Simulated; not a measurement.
Consider AlN.

```yaml
crystal:
  lattice:
    - [4.01170, 0.00000, 0.00000]
    - [0.00000, 4.01170, 0.00000]
    - [0.00000, 0.00000, 4.01170]
  atoms:
    - { symbol: Al, position: [0.00000, 0.00000, 0.00000] }
    - { symbol: Al, position: [0.50000, 0.50000, 0.00000] }
    - { symbol: Al, position: [0.50000, 0.00000, 0.50000] }
    - { symbol: Al, position: [0.00000, 0.50000, 0.50000] }
    - { symbol: N, position: [0.50000, 0.00000, 0.00000] }
    - { symbol: N, position: [0.00000, 0.50000, 0.00000] }
    - { symbol: N, position: [0.00000, 0.00000, 0.50000] }
    - { symbol: N, position: [0.50000, 0.50000, 0.50000] }
```

Space group Fm-3m; a generated structure, not necessarily the stable one; computed pressure about 12 GPa in this cell.

These are results of DFT PBE, scalar-relativistic, plane waves, PAW, not measurements.

Q: Predict the valence pseudo-density and electron localisation function between the atoms.

A: Al–N (2.01 Å): ρ is about 0.54 e/Å³ halfway; the ELF peaks at about 0.85 in the valence shell of N, 0.8 Å from its nucleus, and is about 0.80 at the midpoint.

Q: Does the calculation make it a metal, or give it a gap?

A: It is gapped, with a Kohn–Sham gap of 4.9 eV at the computed k-points (the band edges may lie off the mesh, which would make the gap smaller).

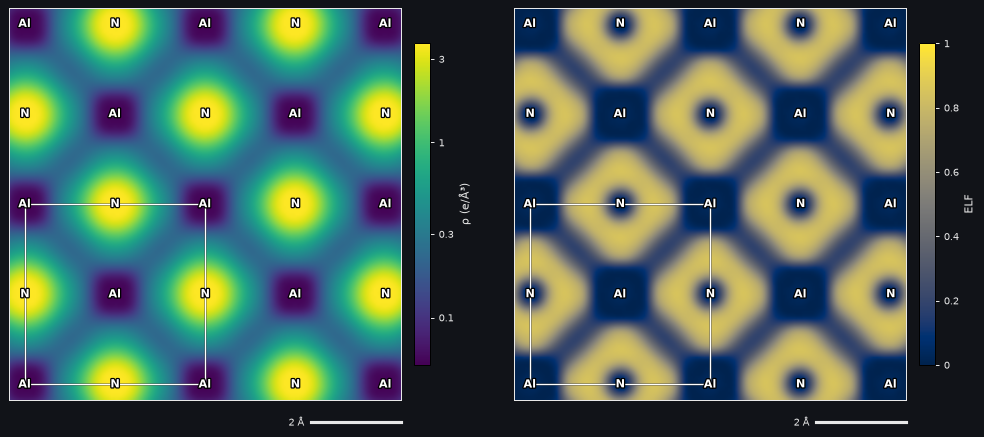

Computed valence pseudo-density and electron localisation function on the (010) plane of the conventional cell, in this order. 

Core electrons are frozen (PAW), and the valence fields are smoothed inside the atomic spheres.

Timing: the PBE cell relaxation behind this (2 atoms in its input) needed 0.99 s of wall time on 4 threads of Arm Neoverse V2, with a peak memory of 0.26 GiB. Launch command: `dft run input.yaml --threads 4 --pin off --max-ram 10240MiB --backend cpu --events-out ev --progress --plain --runs-dir out`. The host was shared with other jobs. The program was a development build.
